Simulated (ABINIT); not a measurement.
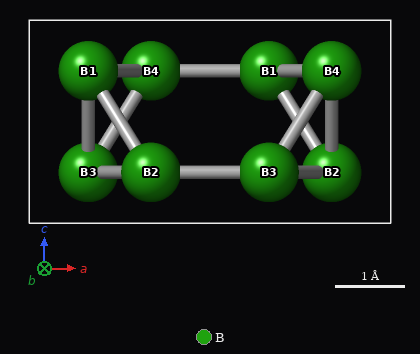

Fig. 1: The starting structure (ball-and-stick view of the cell 2 times as large as that of the calculation, set on its symmetry axes, along the b axis; atoms are numbered from 1 in the order of the input). An atom can appear more than once, as a periodic image. Near neighbours in the periodic cell (some may lie outside the picture): B has 7 B at 1.73 to 1.90 Å.

**Geometry relaxation of B (part 1 of 4)**

B (Cmcm, 4 atoms in the cell), computed with Kohn-Sham DFT of a periodic cell, LDA, PseudoDojo NC SR LDA v0.4.1 standard, no spin polarisation (ABINIT 10.8.3).

The structure was built on a prototype by a generator; it need not be a known phase.

## Log
```
.Version 10.8.3 of ABINIT
 Symmetries : space group Cm c m (# 63); Bravais oC (1-face-center ortho.)
================================================================================
 Values of the parameters that define the memory need of the present run
     intxc =       0    ionmov =       2      iscf =       7    lmnmax =       4
     lnmax =       4     mgfft =      36  mpssoang =       2    mqgrid =    3001
     natom =       4  nloc_mem =       1    nspden =       1   nspinor =       1
    nsppol =       1      nsym =       8    n1xccc =    2501    ntypat =       1
    occopt =       3   xclevel =       1
       mpw =        2533          nfft =       46656          nkpt =          64
================================================================================
================================================================================

--------------------------------------------------------------------------------
------------- Echo of variables that govern the present computation ------------
--------------------------------------------------------------------------------
 -outvars: echo values of preprocessed input variables --------
            acell      5.9173816102E+00  5.9173816102E+00  5.6376010542E+00 Bohr
              amu      1.08110000E+01
          chkprim           0
      chksymtnons           0
          dilatmx      1.08000000E+00
             ecut      3.80000000E+01 Hartree
           ecutsm      5.00000000E-01 Hartree
           ionmov           2
                       outvar_i_n : Printing only first  50 k-points.
              ixc           7
                       outvar_i_n : Printing only first  50 k-points.
         kptrlatt        7    0    0      0    7    0      0    0    7
          kptrlen      3.94632074E+01
            natom           4
            nband          10
            ngfft          36      36      36
             nkpt          64
            nstep          80
             nsym           8
            ntime          50
           ntypat           1
                       prtocc : prtvol=0, do not print more k-points.
           occopt           3
          optcell           2
           prtden           0
        prtebands           0
           prteig           0
            prtwf           0
            rprim      8.4717630150E-01 -5.3131188040E-01  0.0000000000E+00
                       8.4717630150E-01  5.3131188040E-01  0.0000000000E+00
                       0.0000000000E+00  0.0000000000E+00  1.0000000000E+00
          spgroup          63
           tolmxf      2.00000000E-05
           tolsym      1.00000000E-06
           tolvrs      1.00000000E-12
           tsmear      1.83747000E-03 Hartree
            typat      1  1  1  1
                       outvars : Printing only first  50 k-points.
           xangst      3.5193636482E+00 -5.0397406242E-01  2.2374675000E+00
                       1.7862363521E+00  5.0397406242E-01  7.4582250000E-01
                       3.5193636482E+00  5.0397406242E-01  7.4582250000E-01
                       1.7862363521E+00 -5.0397406242E-01  2.2374675000E+00
            xcart      6.6506334326E+00 -9.5237295254E-01  4.2282007906E+00
                       3.3754975016E+00  9.5237295254E-01  1.4094002635E+00
                       6.6506334326E+00  9.5237295254E-01  1.4094002635E+00
                       3.3754975016E+00 -9.5237295254E-01  4.2282007906E+00
             xred      8.1479000000E-01  5.1187000000E-01  7.5000000000E-01
                       1.8521000000E-01  4.8813000000E-01  2.5000000000E-01
                       5.1187000000E-01  8.1479000000E-01  2.5000000000E-01
                       4.8813000000E-01  1.8521000000E-01  7.5000000000E-01
            znucl        5.00000

================================================================================

 chkinp: Checking input parameters for consistency.

================================================================================
== DATASET  1 ==================================================================

--- !DatasetInfo
iteration_state: {dtset: 1, }
dimensions: {natom: 4, nkpt: 64, mband: 10, nsppol: 1, nspinor: 1, nspden: 1, mpw: 2533, }
cutoff_energies: {ecut:  38.0, pawecutdg:  -1.0, }
electrons: {nelect:   1.20000000E+01, charge:   0.00000000E+00, occopt:   3.00000000E+00, tsmear:   1.83747000E-03, }
meta: {optdriver: 0, ionmov: 2, optcell: 2, iscf: 7, paral_kgb: 0, }
...

 Exchange-correlation functional for the present dataset will be:
  LDA: Perdew-Wang 92 LSD fit to Ceperley-Alder data - ixc=7
  J.P.Perdew and Y.Wang, PRB 45, 13244 (1992)

 Real(R)+Recip(G) space primitive vectors, cartesian coordinates (Bohr,Bohr^-1):
 R(1)=  5.0130655 -3.1439752  0.0000000  G(1)=  0.0997394 -0.1590343  0.0000000
 R(2)=  5.0130655  3.1439752  0.0000000  G(2)=  0.0997394  0.1590343  0.0000000
 R(3)=  0.0000000  0.0000000  5.6376011  G(3)=  0.0000000  0.0000000  0.1773804
 Unit cell volume ucvol=  1.7770793E+02 bohr^3
 Angles (23,13,12)=  9.00000000E+01  9.00000000E+01  6.41882724E+01 degrees

 getcut: wavevector=  0.0000  0.0000  0.0000  ngfft=  36  36  36
         ecut(hartree)=     44.323   => boxcut(ratio)=   2.03008

--- Pseudopotential description ------------------------------------------------
- pspini: atom type   1  psp file is ./B.upf
   5.00000   3.00000  180309                  znucl, zion, pspdat
12 -1012 1 -1 1498                            pspcod,pspxc,lmax,lloc,mmax
     nproj     2     2

   1.53297195E+02                                ecore*ucvol(ha*bohr**3)
--------------------------------------------------------------------------------

================================================================================

=== [ionmov= 2] Broyden-Fletcher-Goldfarb-Shanno method (forces)
================================================================================

--- Iteration: ( 1/50) Internal Cycle: (1/1)
--------------------------------------------------------------------------------

---SELF-CONSISTENT-FIELD CONVERGENCE--------------------------------------------

--- !BeginCycle
iteration_state: {dtset: 1, itime: 1, icycle: 1, }
solver: {iscf: 7, nstep: 80, nline: 4, wfoptalg: 0, }
tolerances: {tolvrs: 1.00E-12, }
...

     iter   Etot(hartree)      deltaE(h)  residm     vres2
 ETOT  1  -11.770609323347    -1.177E+01 5.869E-02 8.895E+01
 ETOT  2  -11.792031251376    -2.142E-02 1.089E-02 1.682E+00
 ETOT  3  -11.792208167637    -1.769E-04 3.940E-03 5.960E-02
 ETOT  4  -11.792214148800    -5.981E-06 6.098E-03 2.632E-04
 ETOT  5  -11.792214166150    -1.735E-08 2.118E-03 3.393E-07
 ETOT  6  -11.792214166201    -5.093E-11 1.394E-03 3.764E-09
 ETOT  7  -11.792214166201    -3.890E-13 3.675E-04 1.647E-11
 ETOT  8  -11.792214166201    -1.208E-13 3.958E-04 4.071E-14

 At SCF step    8       vres2   =  4.07E-14 < tolvrs=  1.00E-12 =>converged.

 Cartesian components of stress tensor (hartree/bohr^3)
  sigma(1 1)=  2.95123247E-04  sigma(3 2)=  0.00000000E+00
  sigma(2 2)=  3.02572997E-04  sigma(3 1)=  0.00000000E+00
  sigma(3 3)=  3.01915880E-04  sigma(2 1)=  0.00000000E+00

--- !ResultsGS
iteration_state: {dtset: 1, itime: 1, icycle: 1, }
comment   : Summary of ground state results
lattice_vectors:
- [  5.0130655,  -3.1439752,   0.0000000, ]
- [  5.0130655,   3.1439752,   0.0000000, ]
- [  0.0000000,   0.0000000,   5.6376011, ]
lattice_lengths: [   5.91738,    5.91738,    5.63760, ]
lattice_angles: [ 90.000,  90.000,  64.188, ] # degrees, (23, 13, 12)
lattice_volume:   1.7770793E+02
convergence: {deltae: -1.208E-13, res2:  4.071E-14, residm:  3.958E-04, diffor: null, }
etotal    :  -1.17922142E+01
entropy   :   0.00000000E+00
fermie    :   3.57662400E-01
cartesian_stress_tensor: # hartree/bohr^3
- [  2.95123247E-04,   0.00000000E+00,   0.00000000E+00, ]
- [  0.00000000E+00,   3.02572997E-04,   0.00000000E+00, ]
- [  0.00000000E+00,   0.00000000E+00,   3.01915880E-04, ]
pressure_GPa:  -8.8225E+00
xred      :
- [  8.1479E-01,   5.1187E-01,   7.5000E-01,  B]
- [  1.8521E-01,   4.8813E-01,   2.5000E-01,  B]
- [  5.1187E-01,   8.1479E-01,   2.5000E-01,  B]
- [  4.8813E-01,   1.8521E-01,   7.5000E-01,  B]
cartesian_forces: # hartree/bohr
- [  9.31469404E-04,   6.49799654E-04,  -0.00000000E+00, ]
- [ -9.31469404E-04,  -6.49799654E-04,  -0.00000000E+00, ]
- [  9.31469404E-04,  -6.49799654E-04,  -0.00000000E+00, ]
- [ -9.31469404E-04,   6.49799654E-04,  -0.00000000E+00, ]
force_length_stats: {min:   1.13572657E-03, max:   1.13572657E-03, mean:   1.13572657E-03, }
...

 Integrated electronic density in atomic spheres:
 ------------------------------------------------
 Atom  Sphere_radius  Integrated_density
    1        2.00000          2.84299928
    2        2.00000          2.84299928
    3        2.00000          2.84299928
    4        2.00000          2.84299928

---OUTPUT-----------------------------------------------------------------------

 Cartesian coordinates (xcart) [bohr]
  6.65063343255283E+00 -9.52372952543932E-01  4.22820079061957E+00
  3.37549750160186E+00  9.52372952543932E-01  1.40940026353986E+00
  6.65063343255283E+00  9.52372952543932E-01  1.40940026353986E+00
  3.37549750160186E+00 -9.52372952543932E-01  4.22820079061957E+00
 Reduced coordinates (xred)
  8.14790000000000E-01  5.11870000000000E-01  7.50000000000000E-01
  1.85210000000000E-01  4.88130000000000E-01  2.50000000000000E-01
  5.11870000000000E-01  8.14790000000000E-01  2.50000000000000E-01
  4.88130000000000E-01  1.85210000000000E-01  7.50000000000000E-01
 Cartesian forces (fcart) [Ha/bohr]; max,rms= 9.31469E-04 6.55712E-04 (free atoms)
  9.31469404405615E-04  6.49799654197600E-04 -0.00000000000000E+00
 -9.31469404405615E-04 -6.49799654197600E-04 -0.00000000000000E+00
  9.31469404405615E-04 -6.49799654197600E-04 -0.00000000000000E+00
 -9.31469404405615E-04  6.49799654197601E-04 -0.00000000000000E+00
 Gradient of E wrt nuclear positions in reduced coordinates (gred)
 -2.62656313936180E-03 -6.71247107036797E-03 -0.00000000000000E+00
  2.62656313936180E-03  6.71247107036797E-03  0.00000000000000E+00
 -6.71247107036797E-03 -2.62656313936180E-03 -0.00000000000000E+00
  6.71247107036797E-03  2.62656313936180E-03 -0.00000000000000E+00
 Scale of Primitive Cell (acell) [bohr]
  5.91738161018110E+00  5.91738161018110E+00  5.63760105415943E+00
 Real space primitive translations (rprimd) [bohr]
  5.01306546707734E+00 -3.14397515034970E+00  0.00000000000000E+00
  5.01306546707734E+00  3.14397515034970E+00  0.00000000000000E+00
  0.00000000000000E+00  0.00000000000000E+00  5.63760105415943E+00
 Unitary Cell Volume (ucvol) [Bohr^3]=  1.77707933376288E+02
 Angles (23,13,12)= [degrees]
  9.00000000000000E+01  9.00000000000000E+01  6.41882724430434E+01
 Lengths [Bohr]
  5.91738161041011E+00  5.91738161041011E+00  5.63760105415943E+00
 Stress tensor in cartesian coordinates (strten) [Ha/bohr^3]
  2.95123247271797E-04  0.00000000000000E+00  0.00000000000000E+00
  0.00000000000000E+00  3.02572996848868E-04  0.00000000000000E+00
  0.00000000000000E+00  0.00000000000000E+00  3.01915880429337E-04
 Total energy (etotal) [Ha]= -1.17922141662012E+01

--- Iteration: ( 2/50) Internal Cycle: (1/1)
--------------------------------------------------------------------------------

---SELF-CONSISTENT-FIELD CONVERGENCE--------------------------------------------

--- !BeginCycle
iteration_state: {dtset: 1, itime: 2, icycle: 1, }
solver: {iscf: 7, nstep: 80, nline: 4, wfoptalg: 0, }
tolerances: {tolvrs: 1.00E-12, }
...

     iter   Etot(hartree)      deltaE(h)  residm     vres2
 ETOT  1  -11.792974063053    -1.179E+01 1.296E-01 1.484E+00
 ETOT  2  -11.793116346845    -1.423E-04 1.481E-02 2.489E-02
 ETOT  3  -11.793118384362    -2.038E-06 8.383E-04 6.187E-04
 ETOT  4  -11.793118442435    -5.807E-08 3.204E-03 4.146E-06
 ETOT  5  -11.793118442715    -2.809E-10 2.825E-04 1.653E-08
 ETOT  6  -11.793118442718    -2.256E-12 1.746E-03 5.000E-11
 ETOT  7  -11.793118442718    -5.329E-14 1.291E-04 2.515E-13

 At SCF step    7       vres2   =  2.51E-13 < tolvrs=  1.00E-12 =>converged.

 Cartesian components of stress tensor (hartree/bohr^3)
  sigma(1 1)=  4.54899277E-05  sigma(3 2)=  0.00000000E+00
  sigma(2 2)=  9.80371784E-05  sigma(3 1)=  0.00000000E+00
  sigma(3 3)=  7.66319939E-05  sigma(2 1)=  0.00000000E+00

--- !ResultsGS
iteration_state: {dtset: 1, itime: 2, icycle: 1, }
comment   : Summary of ground state results
lattice_vectors:
- [  4.9686813,  -3.1154367,   0.0000000, ]
- [  4.9686813,   3.1154367,   0.0000000, ]
- [  0.0000000,   0.0000000,   5.5865386, ]
lattice_lengths: [   5.86462,    5.86462,    5.58654, ]
lattice_angles: [ 90.000,  90.000,  64.177, ] # degrees, (23, 13, 12)
lattice_volume:   1.7295490E+02
convergence: {deltae: -5.329E-14, res2:  2.515E-13, residm:  1.291E-04, diffor: null, }
etotal    :  -1.17931184E+01
entropy   :   0.00000000E+00
fermie    :   3.70464670E-01
cartesian_stress_tensor: # hartree/bohr^3
- [  4.54899277E-05,   0.00000000E+00,   0.00000000E+00, ]
- [  0.00000000E+00,   9.80371784E-05,   0.00000000E+00, ]
- [  0.00000000E+00,   0.00000000E+00,   7.66319939E-05, ]
pressure_GPa:  -2.1591E+00
xred      :
- [  8.1478E-01,   5.1207E-01,   7.5000E-01,  B]
- [  1.8522E-01,   4.8793E-01,   2.5000E-01,  B]
- [  5.1207E-01,   8.1478E-01,   2.5000E-01,  B]
- [  4.8793E-01,   1.8522E-01,   7.5000E-01,  B]
cartesian_forces: # hartree/bohr
- [  1.89035099E-03,  -3.45391119E-04,  -0.00000000E+00, ]
- [ -1.89035099E-03,   3.45391119E-04,  -0.00000000E+00, ]
- [  1.89035099E-03,   3.45391119E-04,  -0.00000000E+00, ]
- [ -1.89035099E-03,  -3.45391119E-04,  -0.00000000E+00, ]
force_length_stats: {min:   1.92164562E-03, max:   1.92164562E-03, mean:   1.92164562E-03, }
...

 Integrated electronic density in atomic spheres:
 ------------------------------------------------
 Atom  Sphere_radius  Integrated_density
    1        2.00000          2.89887762
    2        2.00000          2.89887762
    3        2.00000          2.89887762
    4        2.00000          2.89887762

---OUTPUT-----------------------------------------------------------------------
```

The LDA cell relaxation behind this (4 atoms in its input) took 3.9 min of wall time on one thread of Arm Neoverse V1. Command: `abinit run.abi > log 2>&1`. The host was shared with other jobs.
